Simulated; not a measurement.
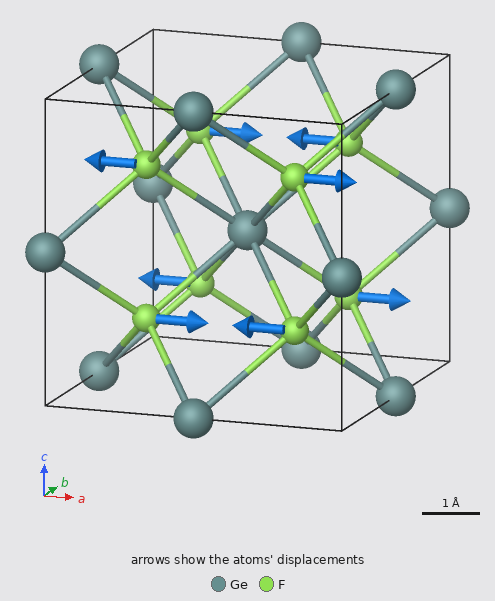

One vibrational mode of crystalline GeF$_{2}$ (a generated structure) at the zone centre. Displacements are drawn as blue arrows; their common scale and sign are arbitrary. Style: ball-and-stick. Shown: the conventional cell (4 times the calculation's cell), slightly off an axis. Lengths and directions refer to the drawn axes.

All numbers below come from an electronic-structure code, DFT PBE, scalar-relativistic, plane waves, PAW.

The input:
```yaml
crystal:
  lattice:
    - [1.9587734458, 1.1308983762, 3.1998077489]
    - [-1.9587734458, 1.1308983762, 3.1998077489]
    - [0.0, -2.2617967524, 3.1998077489]
  atoms:
    - { symbol: Ge, position: [0.5, 0.5, 0.5] }
    - { symbol: F, position: [0.2499998583, 0.2499998583, 0.2499998583] }
    - { symbol: F, position: [0.7500001417, 0.7500001417, 0.7500001417] }
basis:
  ecutwfc: 420
kpoints:
  mp_grid: { grid: [6, 6, 6] }
hamiltonian:
  xc: pbe
scf:
  occupations: { method: fixed }
output:
  eigenvalues: true
phonons:
  method: dfpt
  dielectric: true
  rigid_motions: translations
  eigenvectors: true
  qmesh: [2, 2, 2]
  temperatures: { t_max: 1000, t_step: 100 }
  qpath:
    path:
      - [[0.0, 0.0, 0.0], [0.5, 0.5, 0.5], [0.75005958, 0.24994042, 0.5]]
      - [[0.5, -0.24994042, 0.24994042], [0.5, 0.0, 0.0], [0.0, 0.0, 0.0], [0.37497021, -0.37497021, 0.0]]
      - [[0.62502979, 0.0, 0.37497021], [0.5, 0.0, 0.5], [0.0, 0.0, 0.0]]
    npoints: 8
```

Run as
```bash
dft run input.yaml --threads 1 --pin off --max-ram 2560MiB --backend cpu --events-out ev --progress --plain --runs-dir out
```

Frequencies are those without the non-analytic (LO–TO) term.

### Describe the mode and give its frequency.

This is the T₂g mode (triply degenerate; one member of the set is drawn) at 7.53 THz, the highest optical level (1 lower level is imaginary, so the structure is unstable), Raman-active by symmetry. The Ge atoms stay at rest; all motion is along a; atoms of one kind move against one another, with no net shift of their sublattice.

Run time: a run of the PBE phonon calculation behind this took 2.2 min of wall time on one thread of Intel Xeon Platinum 8259CL (Skylake/Cascade Lake), with a peak memory of 0.66 GiB. The host was shared, and the program was a development build.
